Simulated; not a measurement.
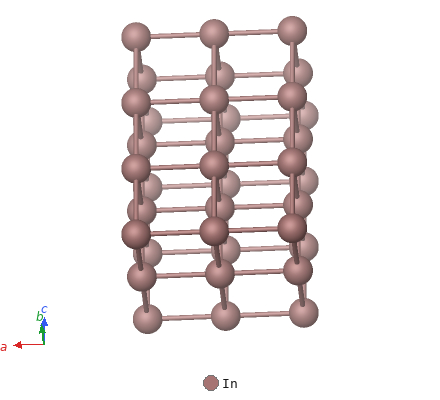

In (Pm-3m, No. 221): the geometry relaxed with DFT PBE, scalar-relativistic, plane waves, PAW; the starting structure was generated, so it need not be a known form of this composition.

```cif
data_structure
_symmetry_space_group_name_H-M 'Pm-3m'
_symmetry_Int_Tables_number 221
_cell_length_a 3.0878
_cell_length_b 3.0878
_cell_length_c 3.0878
_cell_angle_alpha 90.000
_cell_angle_beta 90.000
_cell_angle_gamma 90.000
_cell_volume 29.44
loop_
_atom_site_label
_atom_site_type_symbol
_atom_site_symmetry_multiplicity
_atom_site_Wyckoff_symbol
_atom_site_fract_x
_atom_site_fract_y
_atom_site_fract_z
_atom_site_occupancy
In1 In 1 a 0.00000 0.00000 0.00000 1
```

### What will a HAADF-like image along [211] show? Simulation: incoherent imaging, intensity Z^1.7 per atom, probe width 0.90 Å, thin sample. Shot noise was added.

The columns repeat on a rectangular net of 1.78 × 2.18 Å (plane group p2mm). All columns are alike (In). The shortest distance between visible columns is 1.78 Å in projection. Along the beam the structure repeats every 7.56 Å (by the cell; the image doesn't show it).

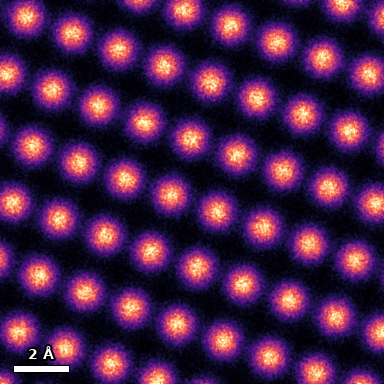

The simulated image.

The PBE cell relaxation behind this needed 7.2 s of wall time on one thread (processor not recorded). The program was a development build.
